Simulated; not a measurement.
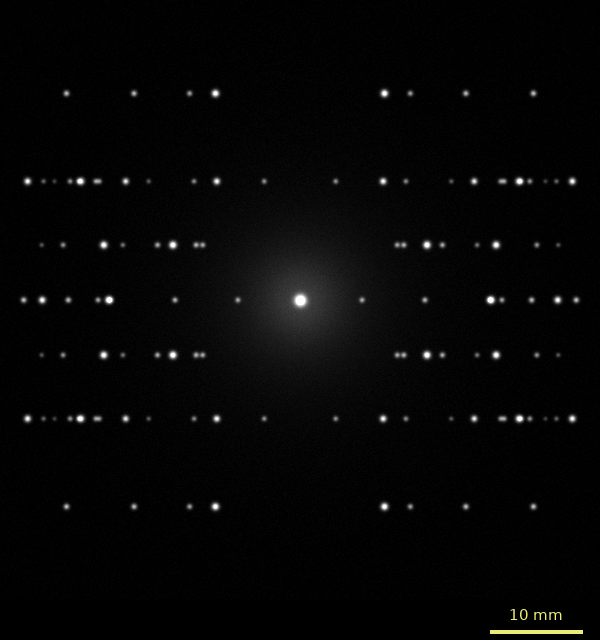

Simulated X-ray rotation photograph: Cu Kα radiation (λ = 1.5418 Å), cylindrical film of radius 28.65 mm unrolled, rotation axis vertical and normal to the beam, kinematic intensities without Lorentz or polarisation factors, the film spanning ±63° about the beam; spots down to d = 1.48 Å.

> Measure the layer lines and find the identity period along the axis.

The first layer line lies 6.1 mm from the equator, so tan ν = 0.211, sin ν = 0.207 and the period is λ/sin ν = 7.45 Å. Further lines follow at 13.0, 22.7 mm.

The crystal is CdI2, space group R-3m (No. 166), a = 4.30 Å, c = 19.51 Å (hexagonal axes). Structure: the geometry relaxed (final pressure about 2 GPa) with DFT, PAW plane waves, pbe, spin-orbit; the starting structure was generated, so it need not be a known form of this composition.

> About which axis was it rotated?

About [210] (or an equivalent direction), whose length in the conventional cell is 7.451 Å.

The run behind this (3 atoms in its input) took 2.8 min on 2 threads of Arm Neoverse N1, with a peak memory of 0.8 GiB. The command was `dft run input.yaml --threads 2 --pin off --max-ram 2560MiB --backend cpu --events-out ev --progress --plain --runs-dir out`. The host was shared with other jobs. The program was a development build.
